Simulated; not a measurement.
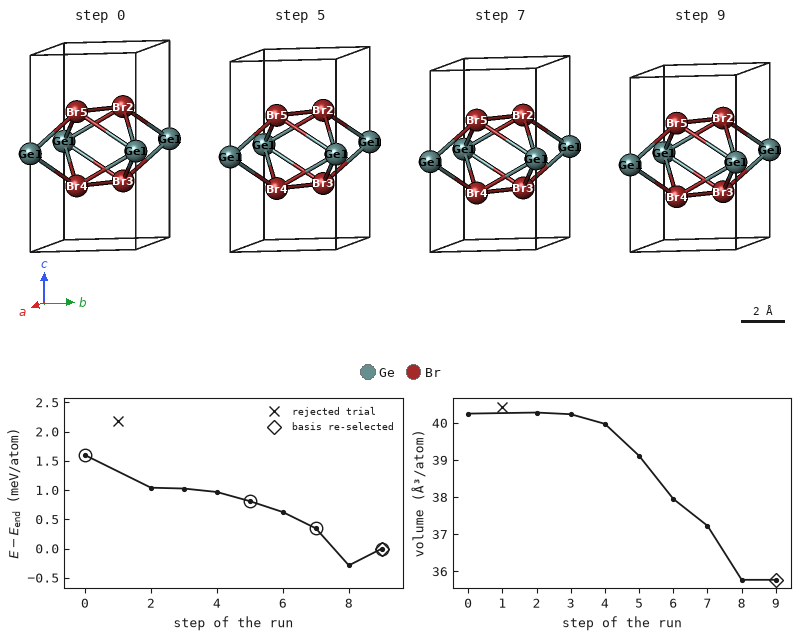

Frames of a relaxation of crystalline GeBr4 (a generated structure, set up in P6/mmm), marked on the history of the run. The picture is a ball-and-stick view of the cell of the calculation, seen slightly off an axis.

The calculation used DFT PBE, scalar-relativistic, plane waves, PAW.

Input
```yaml
crystal:
  lattice:
    - [5.0182616141, 0.0, 0.0]
    - [-2.509130807, 4.3459420406, 0.0]
    - [0.0, 0.0, 9.2283622413]
  atoms:
    - { symbol: Ge, position: [0.0, 0.0, 0.5] }
    - { symbol: Br, position: [0.3333333333, 0.6666666667, 0.6889453785] }
    - { symbol: Br, position: [0.3333333333, 0.6666666667, 0.3110546215] }
    - { symbol: Br, position: [0.6666666667, 0.3333333333, 0.3110546215] }
    - { symbol: Br, position: [0.6666666667, 0.3333333333, 0.6889453785] }
basis:
  ecutwfc: 420
kpoints:
  mp_grid: { grid: [12, 12, 4] }
hamiltonian:
  xc: pbe
scf:
  occupations: { method: gaussian, width: 0.1 }
output:
  forces: true
  stress: true
  eigenvalues: true
  write_density: true
  write_potential: true
  elf: true
  volumetric_format: npy
relax:
  adjacent_minimum: "off"
  f_tol: 0.01
  max_steps: 80
  cell: { stress_tol: 0.05 }
```

Launched with:
```bash
dft run input.yaml --threads 1 --pin off --max-ram 2048MiB --backend cpu --events-out ev --progress --plain --runs-dir out
```

Describe the path.

The largest moves relative to the cell, 0.18 Å, are those of Br2, Br3, Br4 and Br5. Br2 goes along +c. Ge stays in place. Cell: a = b 5.018 → 5.024 Å (+0.1 %), c 9.228 → 8.184 Å (−11.3 %). Volume −11.1 %. Near-neighbour distances that change, for instance: Ge1–Br2 3.382 → 3.374 Å. The space group stays P6/mmm (No. 191). The energy falls by 1.6 meV per atom in 7 accepted moves (9 points after the start). The largest force component goes from 0.062 to 0.00014 eV/Å. The pressure goes from −0.05 to 0.02 GPa. The line search rejected the trial step at point 1 of the run, counted from 0. The SCF was repeated once at an unchanged geometry on a basis and grid sized afresh for the cell, which shifted the energy by 0.3 meV per atom at most. The run took 3.1 min on 1 thread of Intel(R) Xeon(R) Platinum 8175M CPU @ 2.50GHz (Skylake/Cascade Lake) (shared host), peak memory 0.64 GiB. From step 0 to 5: Br atoms move most (0.03 Å), volume −2.8 %, energy −0.8 meV per atom. From step 5 to 7: Br atoms move most (0.08 Å), volume −4.8 %, energy −0.5 meV per atom. From step 7 to 9: Br atoms move most (0.08 Å), volume −3.9 %, energy −0.3 meV per atom.

```tsv
step	E − E(0), meV/atom	largest force component, eV/Å	pressure, GPa	volume, Å³/atom	note
0	0.00	0.0622	-0.05	40.252	
1	0.58	0.0972	0.07	40.437	rejected
2	-0.56	0.0030	-0.01	40.281	
3	-0.57	0.0012	-0.01	40.236	
4	-0.63	0.0112	0.00	39.977	
5	-0.79	0.0326	0.02	39.116	
6	-0.98	0.0543	0.05	37.954	
7	-1.25	0.0520	0.06	37.230	
8	-1.89	0.0001	0.02	35.773	
9	-1.60	0.0001	0.02	35.773	same geometry, new basis
```
